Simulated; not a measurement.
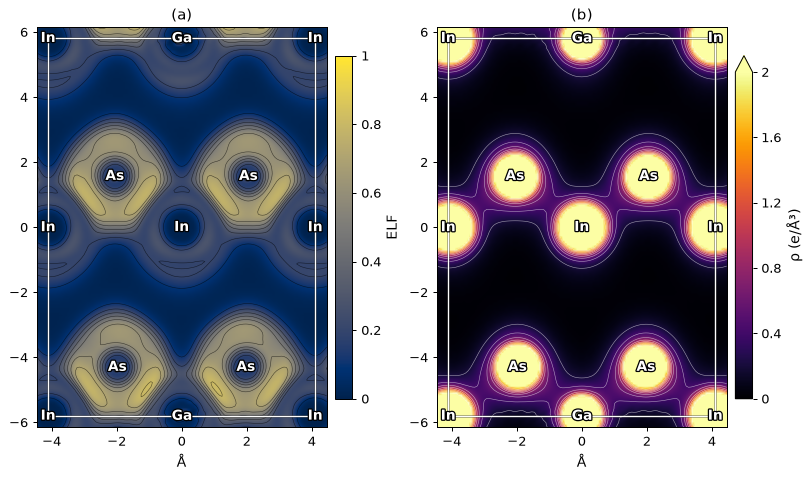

Figure 1: In$_{3}$Ga$_{5}$As$_{8}$. (a) electron localisation function; (b) valence charge density (pseudo) on the (010) plane of the conventional cell.

Space group I-4m2; a generated structure, not necessarily the stable one.

These are results of an electronic-structure code, DFT HSE06, scalar-relativistic, plane waves, PAW, not measurements.

In a PAW calculation such maps are meaningful between the atoms, not at the nuclei.

```cif
data_structure
_symmetry_space_group_name_H-M 'P 1'
_symmetry_Int_Tables_number 1
_cell_length_a 8.2098
_cell_length_b 8.2098
_cell_length_c 11.6104
_cell_angle_alpha 90.000
_cell_angle_beta 90.000
_cell_angle_gamma 90.000
_cell_volume 782.55
loop_
_atom_site_label
_atom_site_type_symbol
_atom_site_fract_x
_atom_site_fract_y
_atom_site_fract_z
_atom_site_occupancy
In1 In 0.00000 0.00000 0.25049 1
In2 In 0.50000 0.50000 0.75049 1
Ga1 Ga 0.50000 0.00000 0.25000 1
Ga2 Ga 0.00000 0.50000 0.75000 1
Ga3 Ga 0.74962 0.25038 0.00000 1
Ga4 Ga 0.24962 0.75038 0.50000 1
Ga5 Ga 0.25038 0.25038 0.00000 1
Ga6 Ga 0.75038 0.75038 0.50000 1
As1 As 0.25944 0.00000 0.37973 1
As2 As 0.75944 0.50000 0.87973 1
As3 As 0.74056 0.00000 0.37973 1
As4 As 0.24056 0.50000 0.87973 1
As5 As 0.00000 0.24989 0.11470 1
As6 As 0.50000 0.74989 0.61470 1
As7 As 0.50000 0.24056 0.12027 1
As8 As 0.00000 0.74056 0.62027 1
Ga7 Ga 0.74962 0.74962 0.00000 1
Ga8 Ga 0.24962 0.24962 0.50000 1
Ga9 Ga 0.25038 0.74962 0.00000 1
Ga10 Ga 0.75038 0.24962 0.50000 1
In3 In 0.00000 0.50000 0.25000 1
In4 In 0.50000 0.00000 0.75000 1
In5 In 0.50000 0.50000 0.24951 1
In6 In 0.00000 0.00000 0.74951 1
As9 As 0.00000 0.75011 0.11470 1
As10 As 0.50000 0.25011 0.61470 1
As11 As 0.50000 0.75944 0.12027 1
As12 As 0.00000 0.25944 0.62027 1
As13 As 0.25011 0.50000 0.38530 1
As14 As 0.75011 0.00000 0.88530 1
As15 As 0.74989 0.50000 0.38530 1
As16 As 0.24989 0.00000 0.88530 1
```

What does the map show?

The section cuts through In, Ga and As sites.
In–As (2.61 Å): ρ is about 0.44 e/Å³ halfway; the ELF peaks at about 0.80 between the atoms, as expected for a covalent bond.
Between the atoms the lowest density in this plane is 0.01 e/Å³.

Metal or insulator at this level of theory?

It is gapped, with a Kohn–Sham gap of 0.81 eV on the k-point mesh, an upper bound to the gap of this method.

Timing: the HSE06 single point behind this (16 atoms in its input) took 66 s on 16 threads of Arm Neoverse V2, with a peak memory of 6.5 GiB. Launch command: `dft run input.yaml --threads 16 --pin off --max-ram 49152MiB --backend cpu --events-out ev --progress --plain --runs-dir out`. The host was shared with other jobs. The program was a development build.
